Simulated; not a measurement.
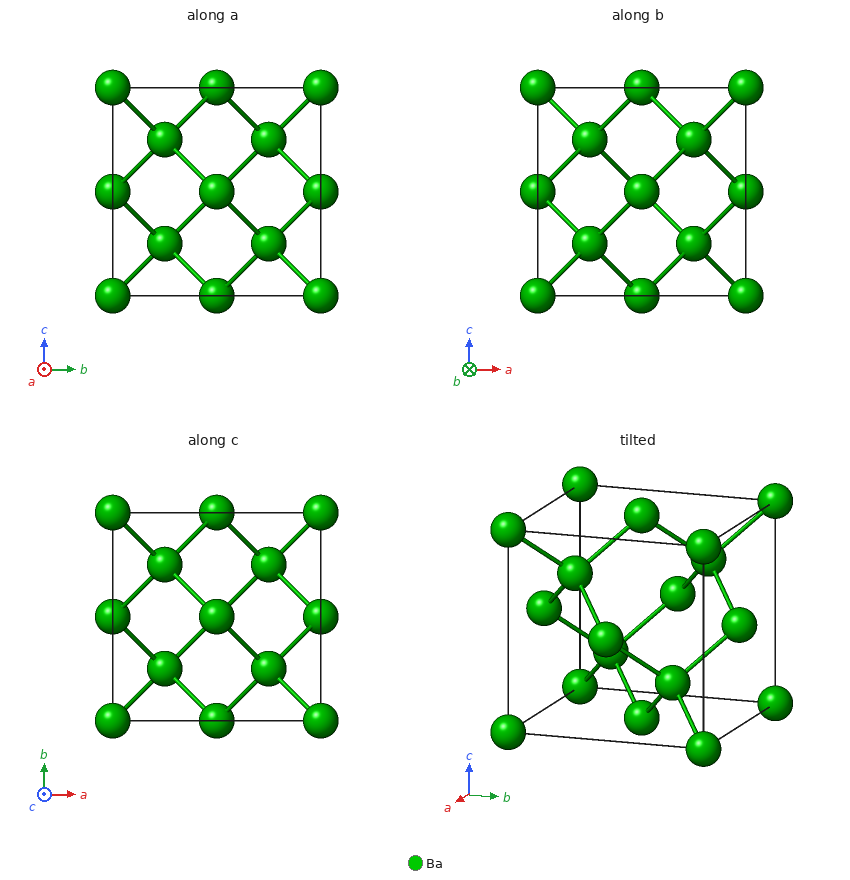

We look at a ball-and-stick model of the crystal along the a axis, along the b axis, along the c axis and slightly off an axis. The box is the conventional unit cell; atoms on or close to its faces, edges and corners are drawn wherever they repeat.

Lattice parameters: a = 7.715 Å, b = 7.715 Å, c = 7.715 Å, α = 90.00°, β = 90.00°, γ = 90.00°. Put a along x and b in the xy plane.

Q: Record the structure as a POSCAR file.

A:
```
Ba
1.0
     7.715    0.000    0.000
     0.000    7.715    0.000
     0.000    0.000    7.715
Ba
8
Direct
  0.7500 0.7500 0.2500
  0.0000 0.5000 0.5000
  0.7500 0.2500 0.7500
  0.0000 0.0000 0.0000
  0.2500 0.7500 0.7500
  0.5000 0.5000 0.0000
  0.2500 0.2500 0.2500
  0.5000 0.0000 0.5000
```

The model was built from a structure type filled with this element by a generator (whether the element takes this form wasn't checked). Earlier steps of the study may have refined or changed the cell and positions. It was run through an electronic-structure code as a DFT input.

Timing: the run behind this (2 atoms in its input) took 0.45 s (wall time) on 4 threads of Arm Neoverse V1, with a peak memory of 0.33 GiB. The host was shared with other jobs. The program was a development build.
